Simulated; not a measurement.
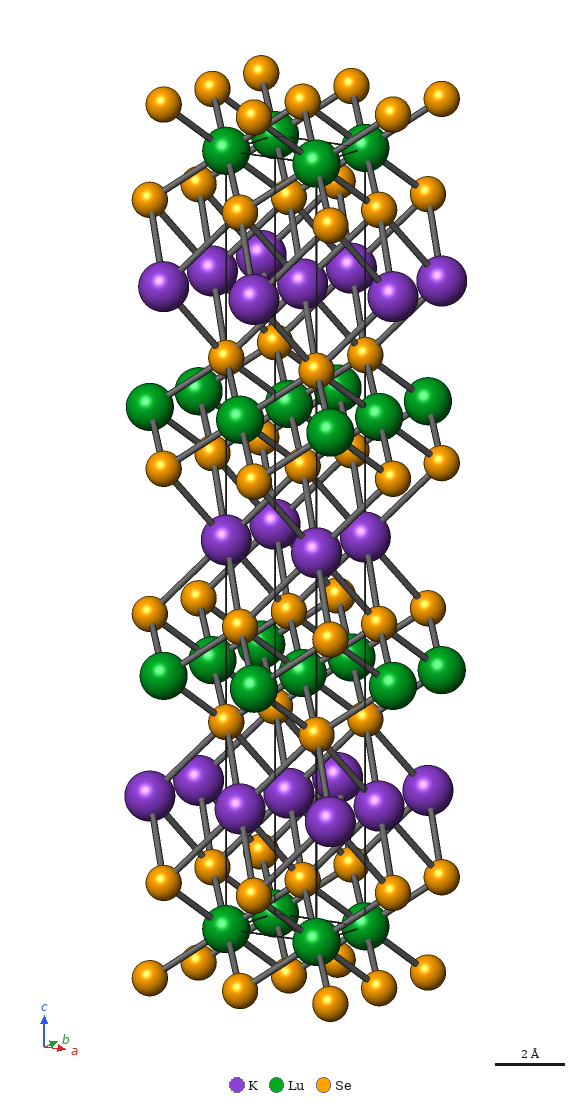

We look at a ball-and-stick model of the crystal slightly off an axis. Lines trace the edges of the conventional unit cell. Bonded atoms from the next cells complete the picture.

KLuSe2, α-NaFeO₂ type, space group R-3m (No. 166), a = 4.140 Å, b = 4.140 Å, c = 23.003 Å, α = 90.00°, β = 90.00°, γ = 120.00°. The cell started as a structure type filled with these elements by a generator (whether the compound takes this form wasn't checked). Earlier steps of the study may have refined or changed the cell and positions. It went into a calculation with the program.

This one geometry was computed with an electronic-structure code (DFT, plane waves, PAW) at four levels of theory: r2SCAN, PBE with spin-orbit coupling, PBEsol and LDA.

Which level gives the highest pressure at this volume, and what does that say about its equilibrium volume?

Answer. Highest: PBE with spin-orbit coupling (-0.1 GPa), which points to the largest equilibrium volume. Lowest, with the smallest volume: LDA (-4.1 GPa). Levels within 0.5 GPa of each other can't be told apart.

How does the band gap change with the level of theory?

Answer. LDA: a gap of 1.82 eV on the k-mesh; PBE with spin-orbit coupling: a gap of 1.83 eV on the k-mesh; PBEsol: a gap of 1.90 eV on the k-mesh; r2SCAN: a gap of 2.40 eV on the k-mesh.

Collect the results in a table.

Answer.
| level | cutoff (eV) | k-mesh of the run's cell | gap (eV) | pressure (GPa) |
| --- | --- | --- | --- | --- |
| r2SCAN | 500 | 10×10×10 | 2.40 | -1.0 |
| PBE with spin-orbit coupling | 420 | 10×10×10 | 1.83 | -0.1 |
| PBEsol | 420 | 10×10×10 | 1.90 | -2.2 |
| LDA | 420 | 10×10×10 | 1.82 | -4.1 |

Gaps are taken on the k-mesh or band path of each run.

Wall time of the runs with 4 atoms in the input: PBEsol single point, 22 s; LDA single point, 22 s; r2SCAN single point, 61 s; PBE single point with spin-orbit coupling, 3.6 min. They ran on 2 threads of Arm Neoverse V1. Launch command: `dft run input.yaml --threads 2 --pin off --max-ram 2662MiB --backend cpu --events-out ev --progress --plain --runs-dir out`. This isn't a like-for-like benchmark. The hosts were shared with other jobs. The program was a development build.
